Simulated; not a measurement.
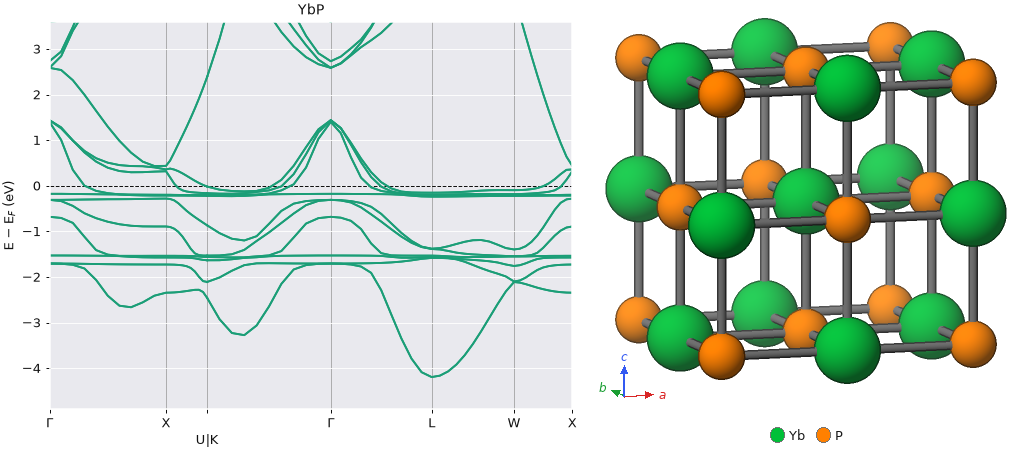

Band structure, beside the structure. Energies are counted from the Fermi level.

This input was run:

```
crystal:
  lattice:
    - [0.0, 2.7757514941, 2.7757514941]
    - [2.7757514941, 0.0, 2.7757514941]
    - [2.7757514941, 2.7757514941, 0.0]
  atoms:
    - { symbol: Yb, position: [0.5, 0.5, 0.5] }
    - { symbol: P, position: [0.0, 0.0, 0.0] }
basis:
  ecutwfc: 420
  ecutrho_ratio: 4
kpoints:
  mp_grid: { grid: [8, 8, 8] }
  band_path:
    path:
      - [[0.0, 0.0, 0.0], [0.5, 0.0, 0.5], [0.625, 0.25, 0.625]]
      - [[0.375, 0.375, 0.75], [0.0, 0.0, 0.0], [0.5, 0.5, 0.5], [0.5, 0.25, 0.75], [0.5, 0.0, 0.5]]
    npoints: 10
hamiltonian:
  xc: pbesol
scf:
  occupations: { method: gaussian, width: 0.05 }
output:
  forces: true
  stress: true
  eigenvalues: true
  populations: true
  hubbard: { sites: [{ species: Yb, l: f }] }
  eigenstates:
    nscf_kmesh: { grid: [16, 16, 16] }
    de_dk: true
    e_range: [-2.5, 2.5]
  write_density: true
  write_potential: true
  elf: true
  volumetric_format: npy
magnetization:
  noncollinear: true
  spin_orbit: true
```

Run as:
```bash
dft run input.yaml --threads 4 --pin off --max-ram 9216MiB --backend cpu --events-out ev --progress --plain --runs-dir out
```

Q: Is there a gap at the Fermi level?

A: A metal: 6 spinor bands cross the Fermi level along this path (the two partners of a degenerate pair count as two).

Q: Which levels at Γ lie nearest to the Fermi level?

A: At Γ the nearest levels lie 0.18 eV below and 1.40 eV above the Fermi level.

Timing: a run of the PBEsol single point with spin-orbit coupling behind this (2 atoms in its input) took 31 s of wall time on 4 threads of Intel Xeon at 2.5 GHz (Skylake/Cascade Lake), with a peak memory of 0.64 GiB. The host was shared with other jobs. The program was a development build.
